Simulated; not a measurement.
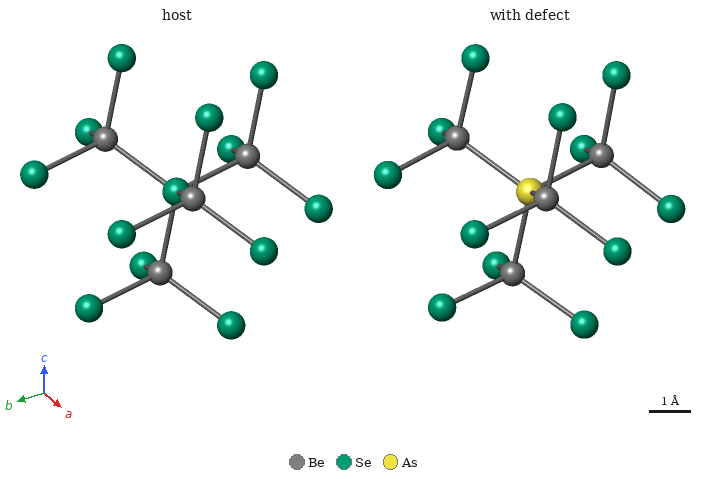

Left: perfect BeSe. Right: the same region with one point defect, after relaxing the atoms in a supercell of 64 sites. A ball-and-stick model of the atoms within 3.8 Å of one point, seen from a free direction.

All numbers below come from an electronic-structure code, DFT, PBEsol, PAW, plane waves. (plane-wave cutoff 420 eV; k-point mesh 1 × 1 × 1; mesh shifted by (0.25, 0.25, 0.25); collinear spin) Fermi-Dirac smearing of 0.01 eV. A uniform background neutralises the charged cell. The axes drawn are those of the host's conventional cell.

> Which defect is it?

A selenium atom is replaced by arsenic.

The charge state of the cell is +1.

> How does the lattice respond?

In the host the Se atom has 4 Be at 2.22 Å; the As atom ends with 4 Be at 2.18 to 2.30 Å. Of the host's atoms, a beryllium atom moves furthest from its site, by 0.06 Å. The As atom itself moves about 0.08 Å from where it was put, the exact value depending on how a shift of the host is counted. The cell's net moment is 2.00 μB.

Limits of the set-up: the cell is charged, on a uniform background, and energies carry no finite-size correction.

The run behind this (64 atoms in its input, 2 SCF iterations) needed 9.5 s of wall time on one NVIDIA GB300 GPU, with 8 threads of Arm Neoverse V2. Launch command: `dft run in.yaml --threads 8 --pin off --max-ram 118750MiB --runs-dir r --events-out ev --progress --plain --backend cuda --devices 0,`. The machine was shared, and the program was a development build.
